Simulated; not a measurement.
# Sn₈TeSe₇: what the fields show

Input

```
crystal:
  lattice:
    - [11.5708719037, 0.0, -0.009467584]
    - [0.0, 8.4083478329, 0.0]
    - [-0.0039980115, 0.0, 4.4176839706]
  atoms:
    - { symbol: Sn, position: [0.6183341223, 0.3756843079, 0.4058470559] }
    - { symbol: Sn, position: [0.6183341223, 0.8743156921, 0.4058470559] }
    - { symbol: Sn, position: [0.8780880146, 0.125, 0.9064638007] }
    - { symbol: Sn, position: [0.8789428627, 0.625, 0.9045956612] }
    - { symbol: Sn, position: [0.3901563784, 0.125, 0.6125933744] }
    - { symbol: Sn, position: [0.3857707601, 0.625, 0.6000896798] }
    - { symbol: Sn, position: [0.1197535882, 0.3888486938, 0.0723346005] }
    - { symbol: Sn, position: [0.1197535882, 0.8611513062, 0.0723346005] }
    - { symbol: Te, position: [0.1363043586, 0.125, 0.5230526689] }
    - { symbol: Se, position: [0.1471058619, 0.625, 0.5190217953] }
    - { symbol: Se, position: [0.6399338839, 0.125, 0.983772011] }
    - { symbol: Se, position: [0.6419677538, 0.625, 0.9824584808] }
    - { symbol: Se, position: [0.3579120412, 0.3769035696, 0.0247692548] }
    - { symbol: Se, position: [0.3579120412, 0.8730964304, 0.0247692548] }
    - { symbol: Se, position: [0.8548653113, 0.3756849485, 0.4810253529] }
    - { symbol: Se, position: [0.8548653113, 0.8743150515, 0.4810253529] }
basis:
  ecutwfc: 500
kpoints:
  mp_grid: { grid: [4, 4, 8] }
  band_path: { path: [[0.0, 0.0, 0.0], [0.0, 0.0, 0.375]], npoints: 1 }
hamiltonian:
  xc: r2scan
scf:
  occupations: { method: gaussian, width: 0.02 }
  n_extra_bands: 11
output:
  forces: true
  stress: true
  eigenvalues: true
  write_density: true
  write_potential: true
  elf: true
  volumetric_format: npy
```

Run with:

```sh
dft run input.yaml --threads 4 --pin off --max-ram 10240MiB --backend cpu --events-out ev --progress --plain --runs-dir out
```

Below, planes, directions and counts refer to the conventional cell (a = 4.42 Å, b = 8.41 Å, c = 11.57 Å, α = 90.00°, β = 90.10°, γ = 90.00°).

Space group Pm; a generated structure, not necessarily the stable one.

Method: DFT r2SCAN, scalar-relativistic, plane waves, PAW.

Core electrons are frozen (PAW), and the valence fields are smoothed inside the atomic spheres.

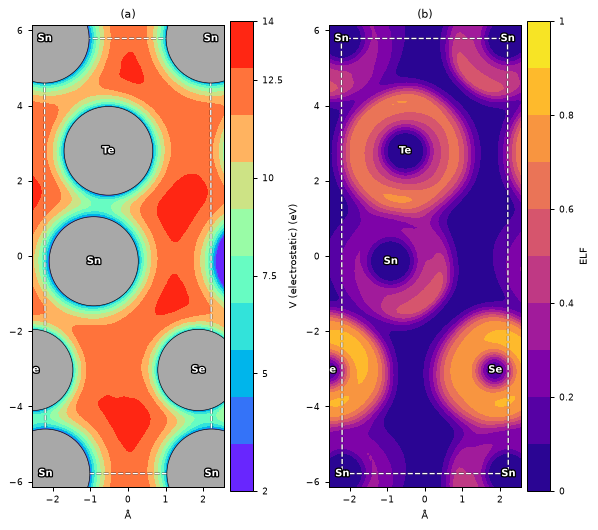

Figure 1. (a) electrostatic potential (local pseudopotential plus Hartree) felt by an electron; (b) ELF on the (010) plane of the conventional cell. Grey discs cover the atomic cores in the potential map.

Question: What do the fields say about this system?

Answer:
- Atoms in the plane: Sn, Te and Se.
- Sn–Se (2.78 Å): the ELF is about 0.55 at the midpoint.
- Sn–Te (2.96 Å): the ELF peaks at about 0.70 in the valence shell of Te, 1.3 Å from its nucleus, and is about 0.65 at the midpoint.
- Sn–Te (3.44 Å): the ELF peaks at about 0.70 in the valence shell of Te, 1.3 Å from its nucleus, and drops to about 0.25 between the two atoms.
- Outside the cores the potential energy rises away from the atoms and is highest about 2.4 Å from the nearest atoms; its zero is arbitrary.

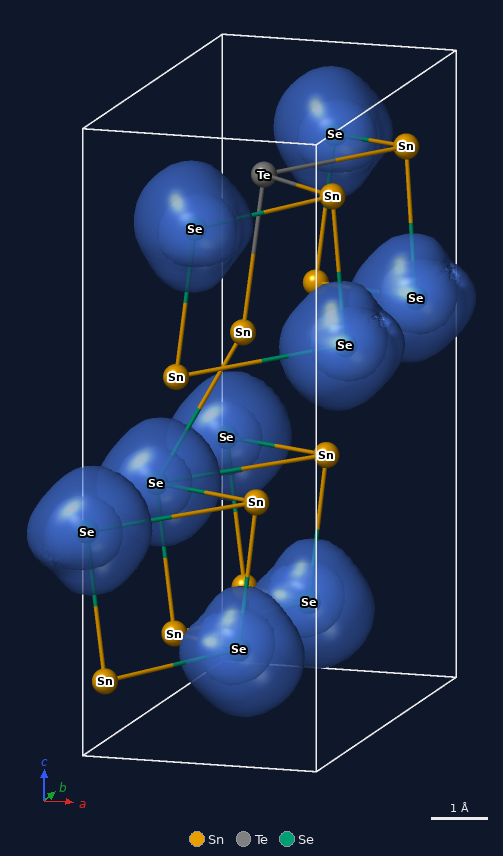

Figure 2. Isosurface of the ELF at 0.75 (blue), seen slightly off an axis. Only the valence region is drawn (cores and ρ < 0.01 e/Å³ removed). Sticks mark near contacts.

Question: Identify the bonds, lone pairs and shells in this picture.

Answer: The surface consists of seven regions wrapped around Se (the valence shell of each), counted in one cell of 16 atoms. Regions shared between cells count once. Along the contacts the grid gives the following. Sn–Se (2.76 Å): the ELF is about 0.55 at the midpoint.

Question: Metal or insulator at this level of theory?

Answer: It is gapped, with a Kohn–Sham gap of 0.67 eV at the computed k-points (the band edges may lie off the mesh, which would make the gap smaller).

The run behind this (16 atoms in its input) took 7.9 min of wall time on 4 threads of Intel Xeon at 2.5 GHz (Skylake/Cascade Lake), with a peak memory of 4 GiB. The host was shared with other jobs. The program was a development build.
